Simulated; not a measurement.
This input was run:

```
crystal:
  lattice:
    - [3.6837962081, 0.0, 0.0]
    - [-1.841898104, 3.1902610986, 0.0]
    - [0.0, 0.0, 3.8128102661]
  atoms:
    - { symbol: Se, position: [0.3333333333, 0.6666666667, 0.25] }
    - { symbol: Se, position: [0.6666666667, 0.3333333333, 0.75] }
kpoints:
  mp_grid: { grid: [19, 19, 10] }
  band_path:
    path:
      - [0.0, 0.0, 0.0]
      - [0.5, 0.0, 0.0]
      - [0.3333333333, 0.3333333333, 0.0]
      - [0.0, 0.0, 0.0]
      - [0.0, 0.0, 0.5]
      - [0.5, 0.0, 0.5]
      - [0.3333333333, 0.3333333333, 0.5]
      - [0.0, 0.0, 0.5]
      - [0.5, 0.0, 0.5]
    npoints: 14
scf:
  occupations: { method: fermi_dirac, width: 0.03 }
hamiltonian:
  xc: pbe
  pseudopotentials: { kind: all_electron, lapw: { basis_error: 0.0005 } }
output:
  forces: true
  stress: true
  eigenvalues: true
  populations: true
  dos: { projected: true, de: 0.2, e_range: [-14, 8] }
```

Run as:
```bash
dft run input.yaml --threads 1 --pin off --max-ram 2048MiB --backend cpu --events-out ev --progress --plain --runs-dir out
```

What does the calculation give for the electronic structure? The path is Γ–M–K–Γ–A–L–H–A–L.

A metal: 3 bands cross the Fermi level along this path. At K the nearest levels lie 1.55 eV below and 1.41 eV above the Fermi level. The density of states at the Fermi level isn't well fixed here: it changes fast, and within 0.3 eV it runs from 0.55 to 1.4 per eV and cell. By projected weight, the states within 0.3 eV of the Fermi level are Se 4p almost alone.

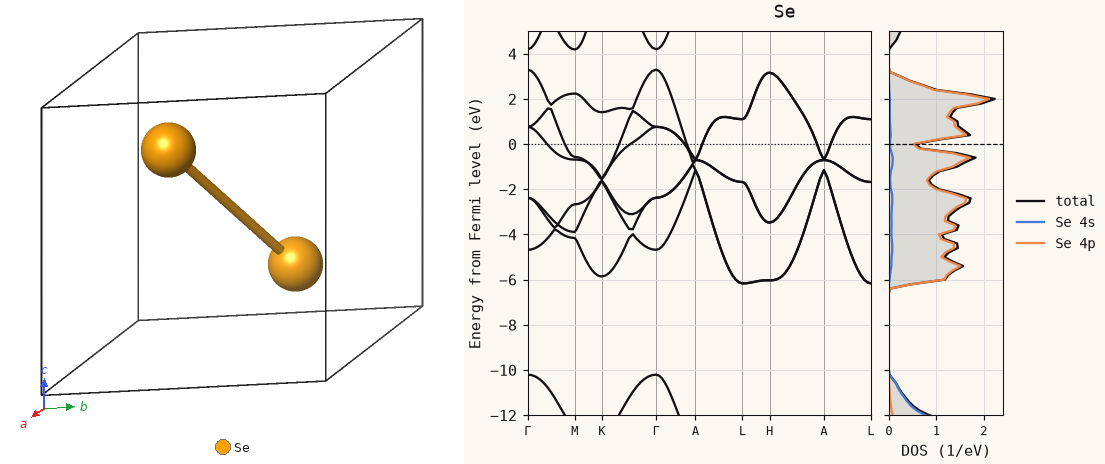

Band structure and density of states, beside the structure. Energies are counted from the Fermi level. The path runs straight from each named point to the next. The partial curves are projected on atomic shells.

The calculation behind this (2 atoms in its input) took 62 s on one thread of Intel Xeon Platinum 8259CL (Skylake/Cascade Lake). The host was shared with other jobs. The program was a development build.
